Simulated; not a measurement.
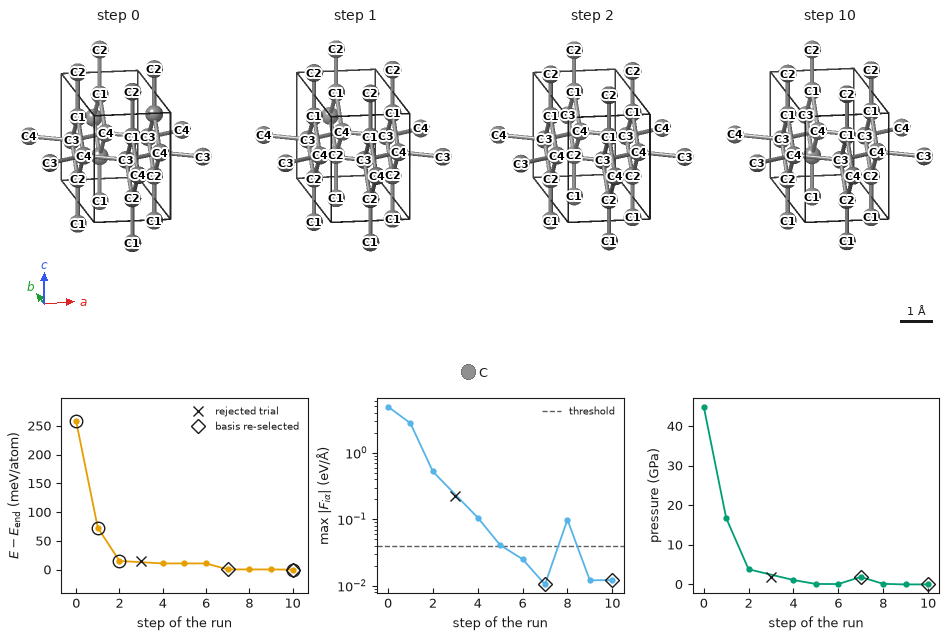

Frames of a relaxation of a crystal of C (a generated structure, set up in Cmmm) (coarse preliminary run), marked on the history of the run. Style: ball-and-stick. Shown: the conventional cell (2 times the calculation's cell), slightly off an axis. Lengths and directions refer to the drawn axes.

Computed with an electronic-structure code, DFT PBE, scalar-relativistic, plane waves, PAW. Set-up: plane-wave cutoff 420 eV; k-point mesh 8 × 8 × 6; occupations gaussian; smearing width 0.1 eV; no spin polarisation; cell and atoms relaxed; force threshold 0.04 eV/Å; at most 70 steps.

Q: Describe the path.

A: Over 7 accepted moves (10 points after the start) the energy falls by 258 meV per atom. The largest force component goes from 4.9 to 0.012 eV/Å. Pressure: 44.91 GPa at the start and −0.04 GPa at the end. The line search rejected the trial step at point 3 of the run, counted from 0. The SCF was repeated twice at an unchanged geometry on a basis and grid sized afresh for the cell, which shifted the energy by 10.3 meV per atom at most. The largest moves relative to the cell, 0.054 Å, are those of C1 and C2. C2 goes along −c. The volume changes by +15.0 %, with a 2.447 → 2.672 Å (+9.2 %), b 5.840 → 6.199 Å (+6.1 %), c 3.456 → 3.429 Å (−0.8 %). Among the contacts that change: C3–C4 1.454 → 1.607 Å, C1–C2 1.454 → 1.335 Å, C1–C3 1.463 → 1.521 Å. Bond angles that change, for instance: C4–C3–C4 114.6° → 112.5°. The space group stays Cmmm (No. 65). Energy changes below include the shifts from bases selected anew. From step 0 to 1: C atoms move most (0.02 Å), volume +6.7 %, energy −185 meV per atom. From step 1 to 2: C atoms move most (0.03 Å), volume +5.3 %, energy −57.7 meV per atom. From step 2 to 10: volume +2.4 %, energy −15.0 meV per atom.

Cost: the PBE cell relaxation behind this (4 atoms in its input) needed 22 s on one thread of Arm Neoverse V1, with a peak memory of 0.3 GiB. The command was `dft run input.yaml --threads 1 --pin off --max-ram 2560MiB --backend cpu --events-out ev --progress --plain --runs-dir out`. The host was shared, and the program was a development build.
